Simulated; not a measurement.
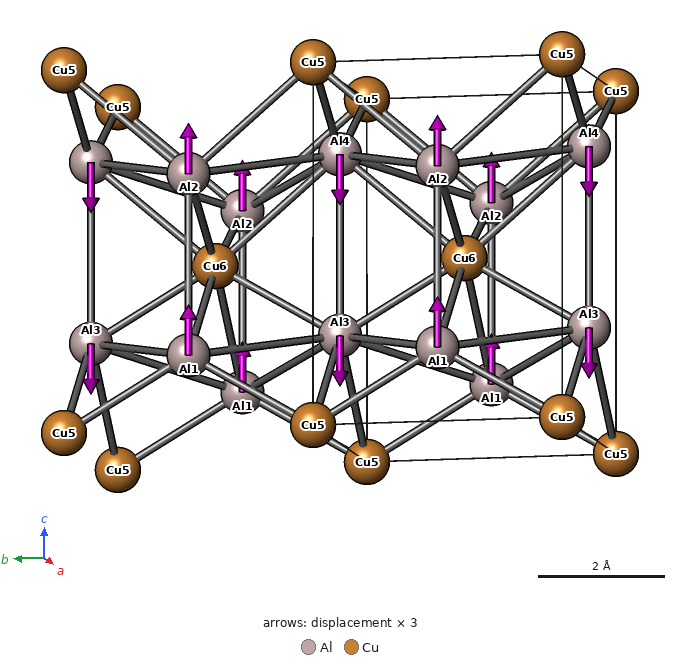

A relaxation of a crystal of Al2Cu (built on the tetragonal zirconia_137 type) (coarse preliminary run). The starting structure is drawn; purple arrows show the displacements (the part carried along by the change of the cell is left out), magnified 3 times.

Style: ball-and-stick. Shown: the cell of the calculation, repeated 1 × 2 × 1 with one cell outlined, from a free direction.

Case: tetragonal zirconia type (P4_2/nmc, No. 137).

Level of theory: DFT PBE, scalar-relativistic, plane waves, PAW. (plane-wave cutoff 420 eV; k-point mesh 4 × 4 × 4; occupations gaussian; smearing width 0.1 eV; no spin polarisation; cell and atoms relaxed; force threshold 0.04 eV/Å; at most 70 steps)

**Atoms of which element are displaced furthest, and by how much?**

Aluminium: up to 0.28 Å, against 0.00 Å for copper.

**What happened in the run?**

The largest moves relative to the cell, 0.28 Å, are those of Al1, Al2, Al3 and Al4. Al4 goes along −c. Cu stays in place. Cell: a = b 4.073 → 4.047 Å (−0.6 %), c 5.864 → 5.906 Å (+0.7 %). Volume −0.6 %. Near-neighbour distances that change, for instance: Al1–Cu6 2.680 → 2.505 Å, Al1–Cu5 2.359 → 2.505 Å, Al1–Al3 2.932 → 2.861 Å, Al1–Al2 2.932 → 2.953 Å. The space group (tolerance 0.01 Å) goes from P4_2/nmc (No. 137) to I4/mmm (No. 139). The energy falls by 0.575 eV per cell of the calculation in 4 accepted moves (5 points after the start). The largest force component goes from 1 to 0.00039 eV/Å. The pressure goes from 1.53 to 0.00 GPa. At 1 point the geometry stayed and the basis and grid were re-selected for the new cell (energy shift of 0.2 meV per cell of the calculation at most each time).

Limits of the set-up: the k-point mesh may be coarse for a cell with partly filled bands.

Run time: the PBE cell relaxation behind this (6 atoms in its input) took 23 s (wall time) on one thread (processor not recorded). The program was a development build.
